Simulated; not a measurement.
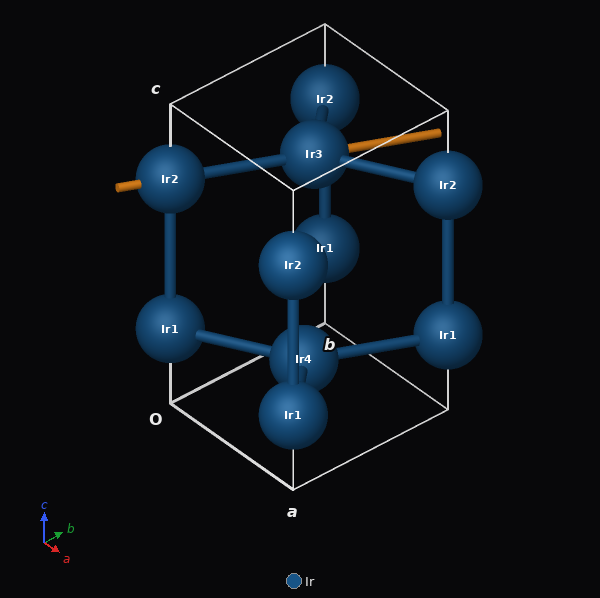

Crystal: Ir, the end point of a relaxation with the program, DFT r2SCAN, scalar-relativistic, plane waves, PAW; the starting structure was generated, so it need not be a known form of this composition. The coloured rod is the axis of a symmetry operation of the crystal. The drawing is computed from the coordinates (standard cell, symmetry found to 0.002 Å).

a = 4.238 Å, b = 4.238 Å, c = 4.859 Å, α = 90.00°, β = 90.00°, γ = 120.00°.

| atom | x | y | z |
| --- | --- | --- | --- |
| Ir1 | 0.0000 | 0.0000 | 0.2500 |
| Ir2 | 0.0000 | 0.0000 | 0.7500 |
| Ir3 | 0.3333 | 0.6667 | 0.7500 |
| Ir4 | 0.6667 | 0.3333 | 0.2500 |

Take the operation x, y, z → −x+y, y, −z+3/2.

Q: What kind of operation is it, and where does it lie?

A: It is a 2-fold rotation, about the line along [1 2 0] through (0.300, 0.600, 3/4).

Q: Onto which atom does it carry each atom (up to whole multiples of a, b and c)?

A: Ir1 → Ir1, Ir2 → Ir2, Ir3 → Ir3, Ir4 → Ir4.

Q: What is the crystal's space group?

A: No. 194, P6₃/mmc.

The r2SCAN cell relaxation behind this (4 atoms in its input) took 3.3 min on one thread (processor not recorded). The program was a development build.
